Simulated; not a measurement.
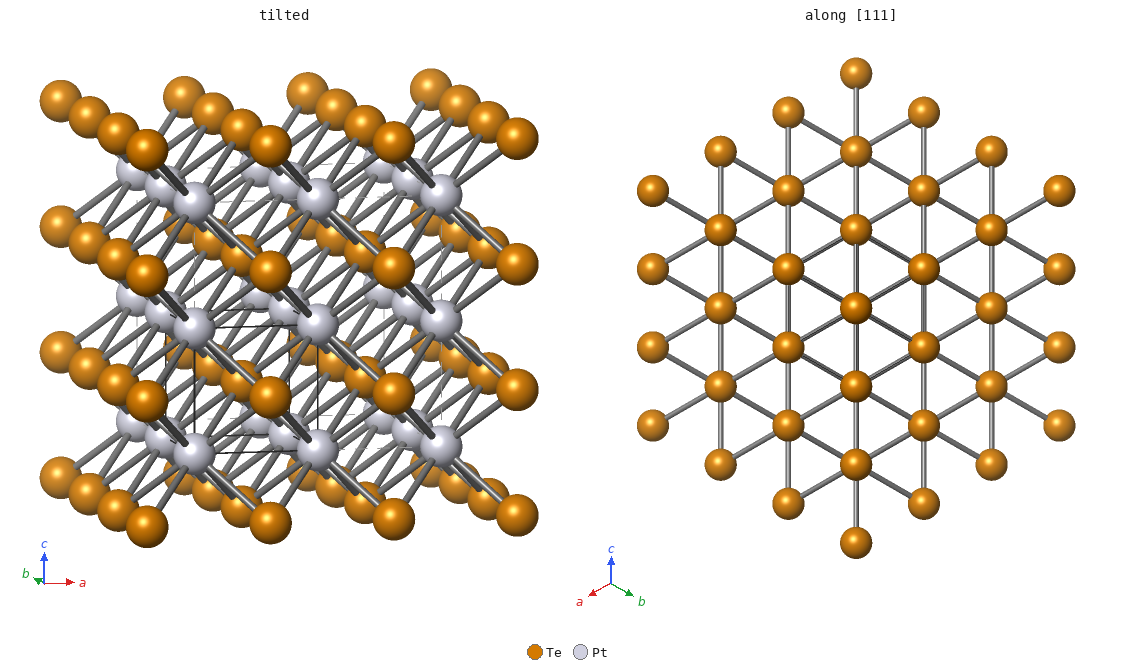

Crystal structure, ball-and-stick style, seen slightly off an axis and along [111]. The picture spans 2×2×2 cells, one conventional unit cell being drawn with solid lines. A few atoms beyond the faces are included.

Describe the arrangement of the atoms.

- The solid is TePt.
- The lattice is primitive cubic and the space group Pm-3m (No. 221).
- This arrangement goes by the name caesium chloride (CsCl, B2) type.
- The cell has 2 atoms, namely 1 Te, 1 Pt.
- Te is linked to eight Pt in a cubic arrangement. Pt bonds to eight Te in a cubic arrangement.
- The bonds build a three-dimensional framework.

It derives from a textbook structure type filled with these elements (whether it is the usual form wasn't checked). This is the structure after a relaxation with DFT PBE, scalar-relativistic, plane waves, PAW.

The PBE cell relaxation behind this (2 atoms in its input) took 46 s (wall time) on one thread of Arm Neoverse N1, with a peak memory of 0.41 GiB. The host was shared with other jobs. The program was a development build.
